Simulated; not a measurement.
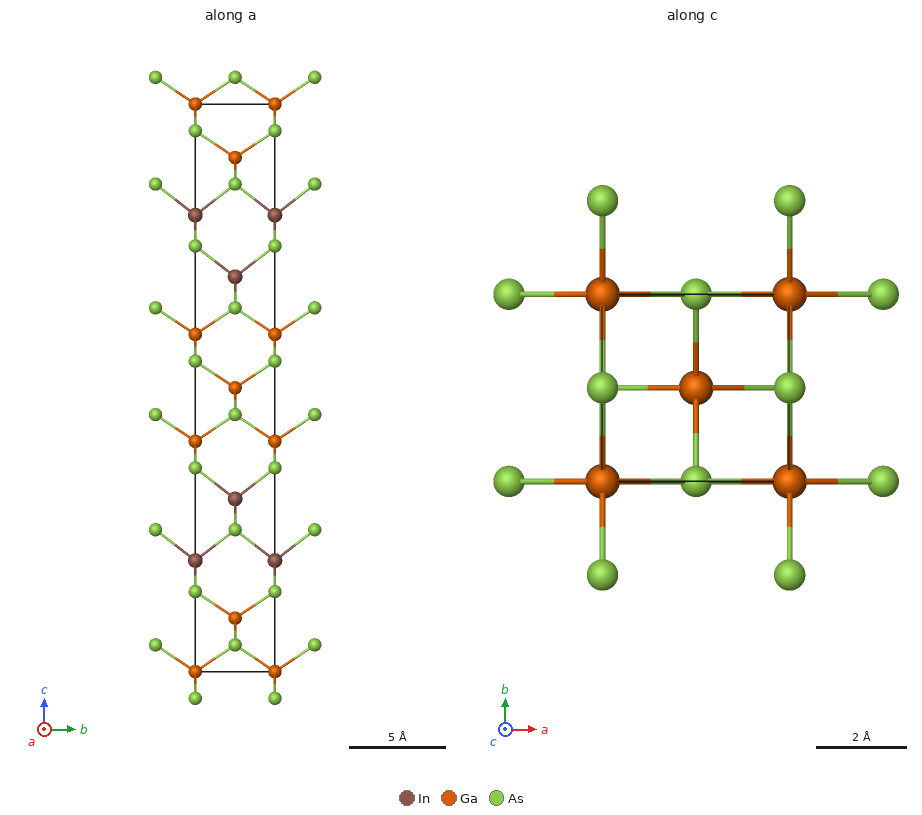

Ball-and-stick drawing of the structure, looking along the a axis and along the c axis. Atoms at the boundary of the conventional unit cell (the box) are drawn once for each face, edge or corner they touch. Some neighbours outside the box are added.

In₂Ga₃As₅, space group I-4m2 (No. 119), a = 4.18 Å, b = 4.18 Å, c = 29.78 Å, α = 90.00°, β = 90.00°, γ = 90.00°.

Results below were computed with an electronic-structure code, DFT r2SCAN, scalar-relativistic, plane waves, PAW; the settings were plane-wave cutoff 500 eV, k-points about 0.18 Å⁻¹ apart, Gaussian smearing of 0.1 eV, no spin polarisation.

How large a gap does the method give, if there is one?

Answer. A semiconductor at this level, with a gap of 0.16 eV, direct.

State the hydrostatic pressure.

Answer. The computed pressure is -2.4 GPa (stretched: it would shrink).

The initial geometry was a structure type filled with these elements by a generator (whether the compound takes this form wasn't checked). Earlier steps of the study, as a rule a relaxation of our own, may have changed the cell and positions, so they can lie some per cent off the listed ones. The program was used for an electronic-structure calculation on it.

Run time: the r2SCAN single point behind this (10 atoms in its input) took 14 min (wall time) on 4 threads of Intel Xeon Platinum 8259CL (Skylake/Cascade Lake), with a peak memory of 6.2 GiB. Launch command: `dft run input.yaml --threads 4 --pin off --max-ram 8192MiB --backend cpu --events-out ev --progress --plain --runs-dir out`. The host was shared, and the program was a development build.
